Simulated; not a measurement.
System: HgSe, space group P3_121 (No. 152) (cell built by us, not taken from a database).

The given structure:
```
CELL_PARAMETERS angstrom
6.82901 0.00000 0.00000
-3.41450 5.91410 0.00000
0.00000 0.00000 4.40586
ATOMIC_POSITIONS crystal
Hg 0.68042 0.68042 0.00000
Hg 0.31958 0.00000 0.33333
Hg 0.00000 0.31958 0.66667
Se 0.00000 0.60203 0.16667
Se 0.39797 0.39797 0.50000
Se 0.60203 0.00000 0.83333
```

Calculation: harmonic phonon frequencies at the irreducible points of a q mesh with atoms at rest in the given cell, q in fractions of the reciprocal cell vectors, no long-range term at q = 0, imaginary frequencies are negative, the first points where there are many; plane waves with PAW datasets. Level: PBE, no spin polarisation.

| setting | value |
| --- | --- |
| wave cutoff | 420 eV |
| k mesh | 6×6×10 |
| occupations | Fermi–Dirac |
| smearing width | 0.15 eV |
| pressure | 0 GPa |
| phonon method | linear response |
| q mesh | 1×1×2 |

What does the calculation give for the phonon frequencies at several wave vectors (in fractions of the reciprocal vectors of the given cell)?

Imaginary modes appear at (0 0 −0.5), the softest at 18.5i cm⁻¹, so the structure is dynamically unstable. The highest mode among the wave vectors computed lies at 205.1 cm⁻¹, at (0 0 0).

```json
{"at": "(0 0 0)", "frequency (cm⁻¹)": "0.0"}
{"at": "(0 0 0)", "frequency (cm⁻¹)": "0.0"}
{"at": "(0 0 0)", "frequency (cm⁻¹)": "0.0"}
{"at": "(0 0 0)", "frequency (cm⁻¹)": "12.4"}
{"at": "(0 0 0)", "frequency (cm⁻¹)": "12.4"}
{"at": "(0 0 0)", "frequency (cm⁻¹)": "16.8"}
{"at": "(0 0 0)", "frequency (cm⁻¹)": "41.2"}
{"at": "(0 0 0)", "frequency (cm⁻¹)": "62.0"}
{"at": "(0 0 0)", "frequency (cm⁻¹)": "62.0"}
{"at": "(0 0 0)", "frequency (cm⁻¹)": "92.0"}
{"at": "(0 0 0)", "frequency (cm⁻¹)": "96.6"}
{"at": "(0 0 0)", "frequency (cm⁻¹)": "96.6"}
{"at": "(0 0 0)", "frequency (cm⁻¹)": "152.6"}
{"at": "(0 0 0)", "frequency (cm⁻¹)": "152.6"}
{"at": "(0 0 0)", "frequency (cm⁻¹)": "155.5"}
{"at": "(0 0 0)", "frequency (cm⁻¹)": "167.4"}
{"at": "(0 0 0)", "frequency (cm⁻¹)": "167.4"}
{"at": "(0 0 0)", "frequency (cm⁻¹)": "205.1"}
{"at": "(0 0 -0.5)", "frequency (cm⁻¹)": "-18.5"}
{"at": "(0 0 -0.5)", "frequency (cm⁻¹)": "2.6"}
{"at": "(0 0 -0.5)", "frequency (cm⁻¹)": "2.6"}
{"at": "(0 0 -0.5)", "frequency (cm⁻¹)": "33.0"}
{"at": "(0 0 -0.5)", "frequency (cm⁻¹)": "33.0"}
{"at": "(0 0 -0.5)", "frequency (cm⁻¹)": "41.6"}
{"at": "(0 0 -0.5)", "frequency (cm⁻¹)": "52.7"}
{"at": "(0 0 -0.5)", "frequency (cm⁻¹)": "70.6"}
{"at": "(0 0 -0.5)", "frequency (cm⁻¹)": "70.6"}
{"at": "(0 0 -0.5)", "frequency (cm⁻¹)": "103.1"}
{"at": "(0 0 -0.5)", "frequency (cm⁻¹)": "111.3"}
{"at": "(0 0 -0.5)", "frequency (cm⁻¹)": "111.3"}
{"at": "(0 0 -0.5)", "frequency (cm⁻¹)": "141.0"}
{"at": "(0 0 -0.5)", "frequency (cm⁻¹)": "152.1"}
{"at": "(0 0 -0.5)", "frequency (cm⁻¹)": "152.1"}
{"at": "(0 0 -0.5)", "frequency (cm⁻¹)": "181.7"}
{"at": "(0 0 -0.5)", "frequency (cm⁻¹)": "191.9"}
{"at": "(0 0 -0.5)", "frequency (cm⁻¹)": "191.9"}
```

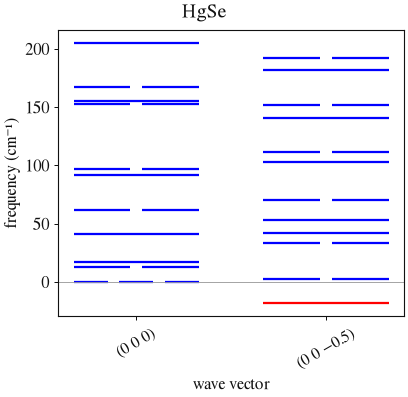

Imaginary frequencies are drawn as negative.

Keep in mind: metal sensitive to the k mesh; vibrations at or below zero.

Timing: the PBE phonon run behind this took 9.1 min of wall time on 4 threads of Arm Neoverse V2, with a peak memory of 4.4 GiB. The command was `dft run input.yaml --threads 4 --pin off --max-ram 8192MiB --backend cpu --events-out ev --progress --plain --runs-dir out`. The host was shared, and the program was a development build.
